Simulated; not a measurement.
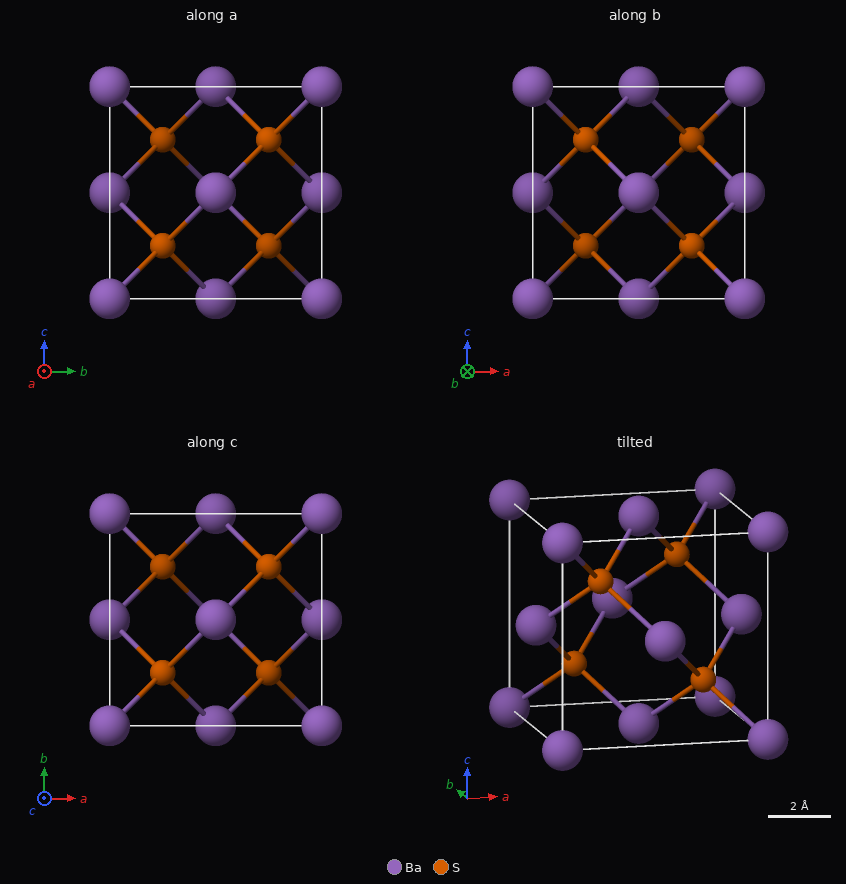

The crystal in a ball-and-stick representation, seen along the a axis, along the b axis, along the c axis and slightly off an axis. Lines trace the edges of the conventional unit cell.

Lattice parameters: a = 6.891 Å, b = 6.891 Å, c = 6.891 Å, α = 90.00°, β = 90.00°, γ = 90.00°. Put a along x and b in the xy plane.

Set out the cell and atoms as a POSCAR file.

```
Ba S
1.0
     6.891    0.000    0.000
     0.000    6.891    0.000
     0.000    0.000    6.891
Ba S
4 4
Direct
  0.0000 0.0000 0.0000
  0.0000 0.5000 0.5000
  0.5000 0.0000 0.5000
  0.5000 0.5000 0.0000
  0.2500 0.2500 0.7500
  0.2500 0.7500 0.2500
  0.7500 0.2500 0.2500
  0.7500 0.7500 0.7500
```

Provenance: a structure type filled with these elements by a generator (whether the compound takes this form wasn't checked). The cell was then strained or its atoms displaced on purpose. It went into a calculation with the program.

Time and hardware: the PBEsol single point behind this (2 atoms in its input) took 2.1 s (wall time) on 4 threads (processor not recorded). Command: `dft run input.yaml --threads 4 --pin off --max-ram 4096MiB --backend cpu --events-out ev --progress --plain --runs-dir out`. The program was a development build.
